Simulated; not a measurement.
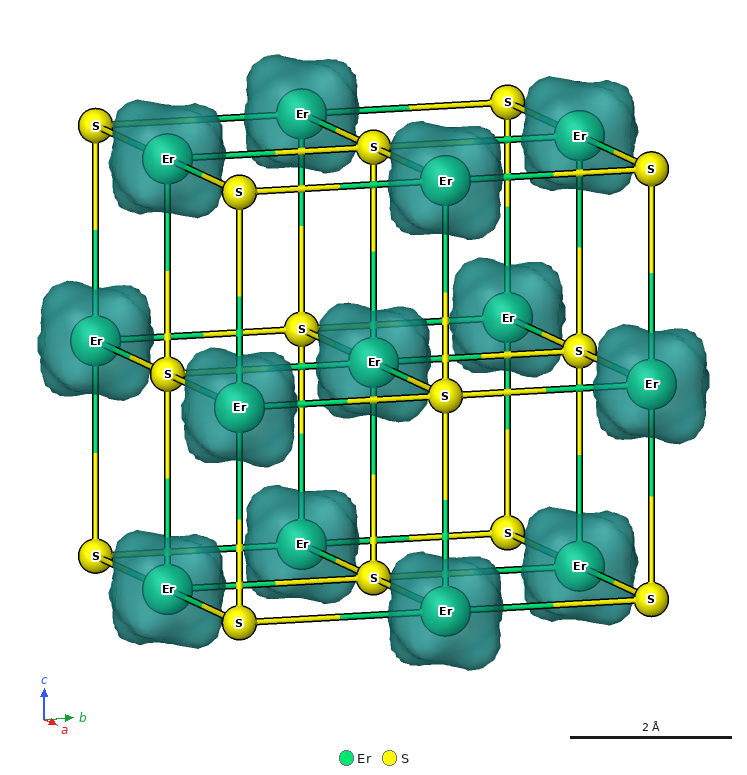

ErS. Isosurface of the spin density at +0.2 e/Å³ (teal), seen slightly off an axis. Sticks mark near contacts.

Space group Fm-3m; started from the rocksalt prototype; computed pressure about 14 GPa in this cell; the SCF solution may not be the lowest one; Hubbard U of 7 eV on Er f only; spin-polarised.

Theory: DFT PBE+U, scalar-relativistic, plane waves, PAW.

The density is the valence pseudo-density of a PAW calculation; it isn't the true density close to the nuclei.

> Which atoms carry the moments, and with what signs?

The largest spin moments sit on Er: +2.0 μB (×4) in one cell of 8 atoms: parallel main moments, as the calculation's own cell holds one site of this kind. The cell of the calculation (2 atoms) carries 2.0 μB of net spin moment.

Timing: the PBE+U single point behind this (2 atoms in its input) took 32 s on 4 threads of Arm Neoverse V1, with a peak memory of 1.4 GiB. The host was shared, so the time is rough. The program was a development build.
